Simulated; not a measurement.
The coordinates of a crystal:

```xyz
8
Lattice="4.3798 0.0000 0.0000 0.0000 4.3798 0.0000 0.0000 0.0000 4.3798" Properties=species:S:1:pos:R:3 pbc="T T T"
Si    3.2849    1.0950    1.0950
C     2.1899    2.1899    0.0000
Si    3.2849    3.2849    3.2849
C     2.1899    0.0000    2.1899
Si    1.0950    1.0950    3.2849
C     0.0000    2.1899    2.1899
Si    1.0950    3.2849    1.0950
C     0.0000    0.0000    0.0000
```

**Describe what this structure looks like.**

The material is SiC. The symmetry is that of F-43m (No. 216), on a face-centred cubic lattice. The arrangement is known as zinc blende (sphalerite type). Content of the cell: 4 Si, 4 C (Z = 4). The coordination shell of Si holds four C in a tetrahedral arrangement at 1.90 Å. The C atoms are each bonded to four Si in a tetrahedral arrangement at 1.90 Å. The bonds build a three-dimensional framework.

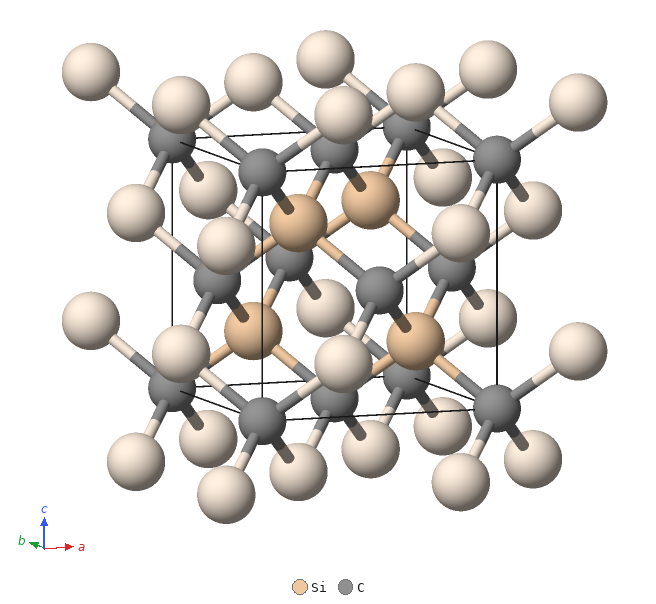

Crystal structure, ball-and-stick style, seen slightly off an axis. The lines enclose the conventional unit cell; boundary atoms appear with their images. The first bonded neighbours in the surrounding cells are also shown, in fainter colours.

Provenance: a structure based on an entry of the Crystallography Open Database. This is the structure after a relaxation with the program, DFT PBE, scalar-relativistic, plane waves, PAW.

Time and hardware: the PBE cell relaxation behind this (4 atoms in its input) took 89 s on one thread of Arm Neoverse N1, with a peak memory of 0.36 GiB. Command: `dft run input.yaml --threads 1 --pin off --max-ram 2560MiB --backend cpu --events-out ev --progress --plain --runs-dir out`. The host was shared, and the program was a development build.
